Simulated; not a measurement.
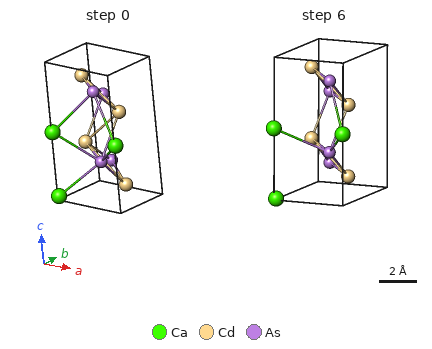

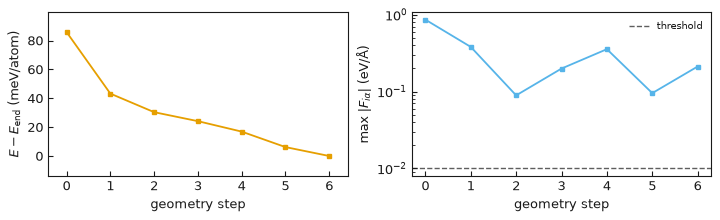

First and last geometry of a relaxation of a crystal of CaCd$_{2}$As$_{2}$ (built on the BaCu2S2-139 type type), with the history of the run. The picture is a ball-and-stick view of the cell of the calculation, reduced to other axes, seen slightly off an axis. Lengths and directions refer to the drawn axes.

Case: shaken.

Theory: DFT, PBEsol, plane waves, PAW.

The input:
```yaml
crystal:
  lattice:
    - [-2.0362134813, 2.0746661822, 6.5819552172]
    - [4.2147325334, -4.2759300775, 13.2479311683]
    - [2.0475138745, 2.1492654319, -6.6017333928]
  atoms:
    - { symbol: Ca, position: [0.0085050665, -0.0282647729, -0.0392312638] }
    - { symbol: Cd, position: [0.7825104037, 0.135953955, 0.5205566654] }
    - { symbol: Cd, position: [0.2625204159, 0.356166901, 0.4834896892] }
    - { symbol: As, position: [0.5684244484, 0.3046475043, -0.0442575981] }
    - { symbol: As, position: [0.3761472209, 0.186662406, -0.0366491499] }
    - { symbol: Ca, position: [-0.0062364193, 0.5098315917, 0.0283053141] }
    - { symbol: Cd, position: [0.7238948918, 0.6243220842, 0.4487711682] }
    - { symbol: Cd, position: [0.2570232974, 0.8840305064, 0.5360361977] }
    - { symbol: As, position: [0.5711078215, 0.7869352897, -0.0568314671] }
    - { symbol: As, position: [0.3781707095, 0.6954353734, -0.0068187828] }
kpoints:
  mp_grid: { grid: [6, 6, 6] }
hamiltonian:
  xc: pbesol
scf:
  occupations: { method: fermi_dirac, width: 0.05 }
relax:
  f_tol: 0.01
  cell: {}
  max_steps: 120
```

Command:
```bash
dft run input.yaml --threads 2 --pin off --max-ram 2211MiB --backend cpu --events-out ev --progress --plain --runs-dir out
```

### What do the curves and the structures tell?

The run was cut off at its time limit before it had confirmed the relaxation, so the last structure need not be the relaxed one. The energy falls by 85.9 meV per atom in 6 geometry steps. The largest force component goes from 0.86 to 0.21 eV/Å. Pressure: 0.54 GPa at the start and 0.17 GPa at the end. As9 moves most relative to the cell: 0.42 Å roughly along [−3 −1 −2]. By element the largest moves are As 0.42 Å, Ca 0.22 Å, Cd 0.20 Å. The volume changes by +0.9 %, with a 4.224 → 4.361 Å (+3.3 %), b 7.195 → 6.558 Å (−8.9 %), c 8.310 → 8.523 Å (+2.6 %), α 106.1° → 102.8°, β 90.3° → 82.4°, γ 106.5° → 98.5°. Near-neighbour distances that change, for instance: Ca1–As10 3.094 → 4.085 Å, Ca6–As9 3.253 → 4.234 Å, As5–Ca6 3.331 → 4.194 Å, Ca1–As4 3.625 → 4.339 Å. Bonds break: Ca1–As10 (3.09 → 4.08 Å), Ca6–As9 (3.25 → 4.23 Å). Bond angles that change, for instance: As5–Ca1–As10 75.7° → 90.8°, As9–Ca6–As10 104.9° → 90.3°, As4–Ca6–As9 79.0° → 91.0°. The space group stays P1 (No. 1).

| step | E − E(0), meV/atom | largest force component, eV/Å | pressure, GPa | volume, Å³/atom |
| --- | --- | --- | --- | --- |
| 0 | 0.00 | 0.8624 | 0.54 | 23.175 |
| 1 | -42.65 | 0.3811 | 1.03 | 22.754 |
| 2 | -55.51 | 0.0892 | -0.41 | 23.289 |
| 3 | -61.75 | 0.1992 | -0.19 | 23.394 |
| 4 | -68.98 | 0.3561 | -0.13 | 23.733 |
| 5 | -79.70 | 0.0954 | 0.23 | 23.492 |
| 6 | -85.88 | 0.2118 | 0.17 | 23.390 |

The PBEsol relaxation behind this (10 atoms in its input) was stopped at its time limit after 25 min of wall time on 2 threads of Arm Neoverse V1, with a peak memory of 1.7 GiB. The host was shared with other jobs. The program was a development build.
